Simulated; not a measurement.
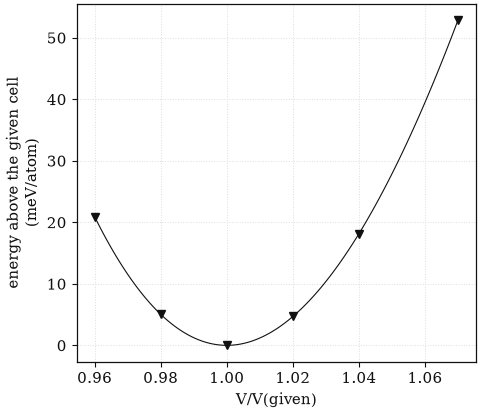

Plotted: energy above the given cell against V/V(given).

How it was computed, with an electronic-structure code: plane-wave density functional theory, PAW datasets, Gaussian smearing 0.05 eV: equation of state, the given cell scaled in volume with shape and atoms relaxed at each volume (as far as symmetry leaves them free); third-order Birch-Murnaghan fit. Level: r2SCAN, no spin polarisation.

### For which of these solids was it computed?
A. ZrOs, Pm-3m (No. 221), 17.5 Å³/atom
B. TlI, Pm-3m (No. 221), 38.2 Å³/atom
C. LaBi, Fm-3m (No. 225), 37.0 Å³/atom

A, ZrOs: energy above the given cell from 0.00 meV/atom to 52.90 meV/atom, V0 17.5 Å³/atom, B0 223 GPa. The others give: LaBi, energy above the given cell from 0.00 meV/atom to 25.58 meV/atom, V0 36.96 Å³/atom, B0 50.9 GPa; TlI, energy above the given cell from 0.00 meV/atom to 10.15 meV/atom, V0 38.26 Å³/atom, B0 20 GPa.

Cost: 18 of the runs behind this (r2SCAN single point; inputs of 2 atoms) needed 2.8 to 22 s of wall time each (median 3.9 s), on 2 threads of Arm Neoverse V1. The hosts were shared with other jobs. The program was a development build.
